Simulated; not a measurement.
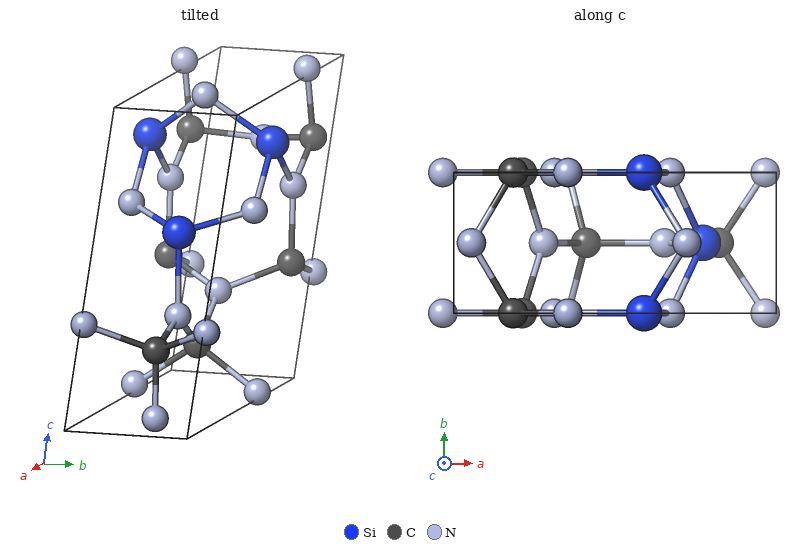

Ball-and-stick drawing of the structure, looking slightly off an axis and along the c axis. The wireframe shows the conventional unit cell.

SiC2N4, space group Pm (No. 6), a = 6.701 Å, b = 2.597 Å, c = 6.792 Å, α = 90.00°, β = 117.38°, γ = 90.00°. Origin of the cell: a structure type filled with these elements by a generator (whether the compound takes this form wasn't checked). Earlier steps of the study, as a rule a relaxation of our own, may have changed the cell and positions, so they can lie some per cent off the listed ones. It went into a calculation with the program.

This one geometry was computed with an electronic-structure code (DFT, plane waves, PAW) at four levels of theory: PBE, r2SCAN, PBE0 and HSE06. It was relaxed beforehand with r2SCAN.

**Which level gives the highest pressure at this volume, and what does that say about its equilibrium volume?**

Highest: PBE (5.7 GPa), which points to the largest equilibrium volume. Lowest, with the smallest volume: PBE0 (-4.5 GPa) and HSE06 (-4.3 GPa). Levels within 0.5 GPa of each other can't be told apart.

**How does the band gap change with the level of theory?**

PBE: a gap of 2.48 eV, direct; r2SCAN: a gap of 2.86 eV, direct; HSE06: a gap of 4.01 eV, direct; PBE0: a gap of 4.79 eV, direct.

**Collect the results in a table.**

| level | cutoff (eV) | k-mesh of the run's cell | gap (eV) | pressure (GPa) |
| --- | --- | --- | --- | --- |
| PBE | 420 | 4×10×4 | 2.48 | 5.7 |
| r2SCAN | 500 | 4×10×4 | 2.86 | 0.0 |
| PBE0 | 420 | 4×6×4 | 4.79 | -4.5 |
| HSE06 | 420 | 4×6×4 | 4.01 | -4.3 |

Gaps are taken on the k-mesh or band path of each run.

Wall time of the runs with 14 atoms in the input: r2SCAN single point, 8.7 s; PBE band structure, 14 s; PBE0 single point, 98 s; HSE06 single point, 99 s. They ran on one NVIDIA H100 GPU, with 2 threads of AMD EPYC 7R13 (Zen 3). Each time covers all that its run computed. The hosts were shared, so the times are rough. The program was a development build.
